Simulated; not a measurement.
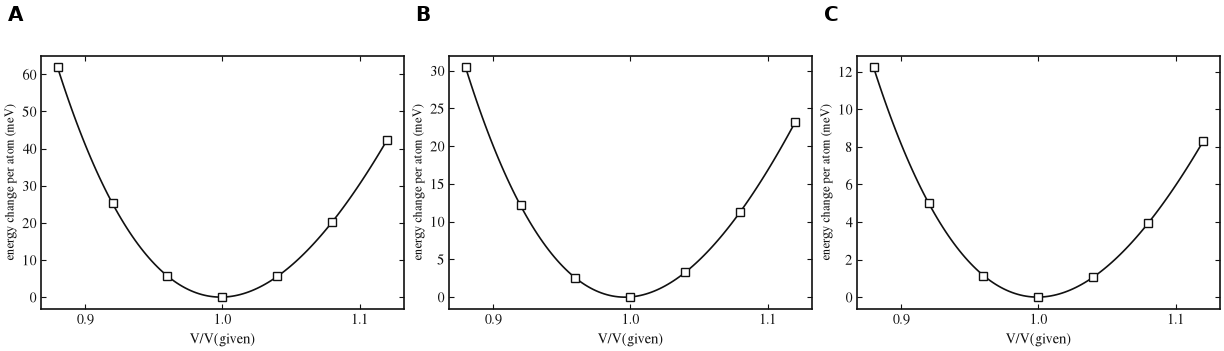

Each panel shows the energy change per atom against V/V(given) for one of these solids: Rb, P6_3/mmc (No. 194), 95.6 Å³/atom; Se, Fd-3m (No. 227), 34.2 Å³/atom; Yb, P6_3/mmc (No. 194), 37.3 Å³/atom.

Computed with an electronic-structure code: plane-wave DFT, scalar-relativistic PAW made under PBE with cores redone for the functional, no dispersion; the given relaxed cell is scaled uniformly, energy at zero smearing counts from the unscaled cell, pressure at the given Fermi-Dirac smearing is positive in compression. Level: BLYP, no spin polarisation.

Match the panels to the solids.

Answer. A is Se (energy change per atom from 0.00 meV to 61.87 meV, V0 34.17 Å³/atom, B0 32.9 GPa); B is Yb (energy change per atom from 0.00 meV to 30.44 meV, V0 37.14 Å³/atom, B0 15.8 GPa); C is Rb (energy change per atom from 0.00 meV to 12.23 meV, V0 95.58 Å³/atom, B0 2.32 GPa).

Run times: 21 timed runs behind this (BLYP equation of state; inputs of 2 to 4 atoms) needed 1.3 to 11 s of wall time each (median 3.1 s), on 2 threads of Arm Neoverse V2 (where recorded). Some hosts were shared, so the times are rough. The program was a development build.
